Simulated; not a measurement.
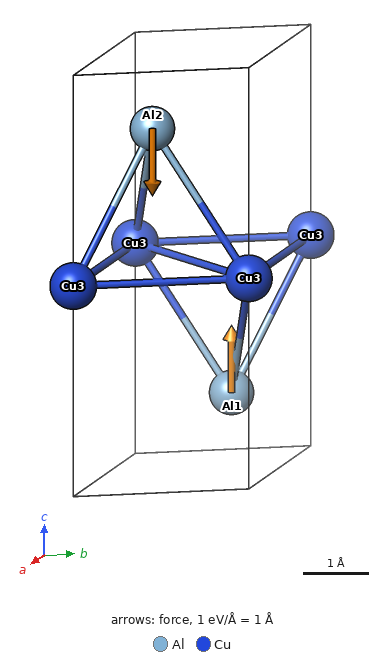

Starting geometry of solid Al₂Cu (a generated structure, set up in P-3m1) (coarse preliminary run) with the computed forces as orange arrows. Style: ball-and-stick. Shown: the cell of the calculation, slightly off an axis.

These are results of an electronic-structure code, DFT PBE, scalar-relativistic, plane waves, PAW, not measurements. Settings: plane-wave cutoff 420 eV; k-point mesh 6 × 6 × 4; occupations gaussian; smearing width 0.1 eV; no spin polarisation; cell and atoms relaxed; force threshold 0.04 eV/Å; at most 70 steps.

### What follows when this structure is relaxed?

It isn't relaxed: the largest force vector, on Al atoms, is 1.09 eV/Å. The atoms end up moving mostly along the starting forces (cosine between the two patterns 1.00). The largest moves relative to the cell, 0.11 Å, are those of Al1 and Al2. Al2 goes along −c. Cu stays in place. The drawn cell changes at constant volume: a = b 2.748 → 2.829 Å (+2.9 %), c 6.731 → 6.350 Å (−5.7 %). Some distances before and after: Al1–Cu3 2.748 → 2.586 Å, Al1–Al2 2.748 → 2.854 Å, Al1–Al1 2.748 → 2.829 Å, Cu3–Cu3 2.748 → 2.829 Å. The space group stays P-3m1 (No. 164). After 4 accepted moves (6 points after the start) the energy has fallen by 0.165 eV per cell of the calculation. The largest force component goes from 1.1 to 0.002 eV/Å. The pressure goes from −0.35 to −0.03 GPa. The line search rejected the trial step at point 4 of the run, counted from 0. The SCF was repeated once at an unchanged geometry on a basis and grid sized afresh for the cell, which shifted the energy by 0.5 meV per cell of the calculation at most.

Limits of the set-up: the k-point mesh may be coarse for a cell with partly filled bands.

Time and hardware: the PBE cell relaxation behind this (3 atoms in its input) needed 6.5 s of wall time on one thread of Intel Xeon Platinum 8488C (Sapphire Rapids), with a peak memory of 0.38 GiB. Launch command: `dft run input.yaml --threads 1 --pin off --max-ram 2560MiB --backend cpu --events-out ev --progress --plain --runs-dir out`. The host was shared, so the time is rough. The program was a development build.
